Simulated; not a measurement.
Input

```
crystal:
  lattice:
    - [0.0, 5.43, 5.43]
    - [5.43, 0.0, 5.43]
    - [5.43, 5.43, 0.0]
  atoms:
    - { symbol: Si, position: [0.0, 0.0, 0.0] }
    - { symbol: Si, position: [0.125, 0.125, 0.125] }
    - { symbol: Si, position: [0.0, 0.0, 0.5] }
    - { symbol: Si, position: [0.125, 0.125, 0.625] }
    - { symbol: Si, position: [0.0, 0.5, 0.0] }
    - { symbol: Si, position: [0.125, 0.625, 0.125] }
    - { symbol: Si, position: [0.0, 0.5, 0.5] }
    - { symbol: Si, position: [0.125, 0.625, 0.625] }
    - { symbol: Si, position: [0.5, 0.0, 0.0] }
    - { symbol: Si, position: [0.625, 0.125, 0.125] }
    - { symbol: Si, position: [0.5, 0.0, 0.5] }
    - { symbol: Si, position: [0.625, 0.125, 0.625] }
    - { symbol: Si, position: [0.5, 0.5, 0.0] }
    - { symbol: Si, position: [0.625, 0.625, 0.125] }
    - { symbol: Si, position: [0.5, 0.5, 0.5] }
    - { symbol: Si, position: [0.625, 0.625, 0.625] }
    - { symbol: Fe, position: [0.7583952, 0.7421466, 0.7527751], spin: 2.5 }
magnetization:
  spin_polarized: true
basis:
  ecutwfc: 500.0
kpoints:
  mp_grid: { grid: [2, 2, 2] }
hamiltonian:
  xc: r2scan
  pseudopotentials: { kind: paw, paw: { folder: soft_1 } }
scf:
  occupations: { method: fermi_dirac, width: 0.05 }
  lower_state_search: "off"
relax:
  f_tol: 0.03
  max_steps: 60
  adjacent_minimum: "off"
output:
  write_density: true
  write_potential: true
  elf: true
  volumetric_format: npy
```

Command:

```sh
dft run input.yaml --threads 4 --pin off --max-ram 10240MiB --backend cpu --events-out ev --progress --plain --runs-dir out
```

The fields are those of the run's last geometry, not of the input's.

The SCF solution may not be the lowest one; PAW files of the earlier set (soft_1); spin-polarised.

The calculation used DFT r2SCAN, scalar-relativistic, plane waves, PAW.

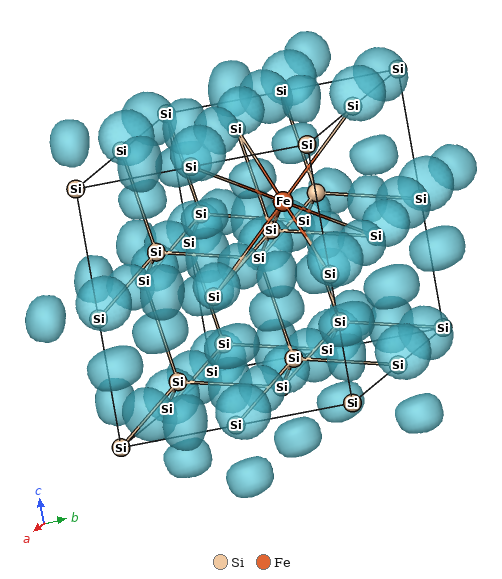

FeSi16 (cell with a defect). Isosurface of the electron localisation function at 0.85 (cyan), seen slightly off an axis. Only the valence region is drawn (cores and ρ < 0.01 e/Å³ removed). Sticks mark near contacts.

Core electrons are frozen (PAW), and the valence fields are smoothed inside the atomic spheres.

**What do the ELF domains correspond to?**

At this value the surface marks out 32 regions between bonded Si–Si atoms, counted in one cell of 17 atoms. Any copies at cell faces, edges or corners count once.

Values along some short contacts:
Si–Si (2.33 Å): the ELF peaks at about 0.95 between the atoms. Fe–Si (2.37 Å): the ELF peaks at about 0.60 in the valence shell of Si, 0.9 Å from its nucleus, and is about 0.45 at the midpoint.

The r2SCAN relaxation behind this (17 atoms in its input) needed 67 s of wall time on 4 threads of AMD EPYC 9R45 (Zen 5), with a peak memory of 2.1 GiB. The host was shared, so the time is rough. The program was a development build.
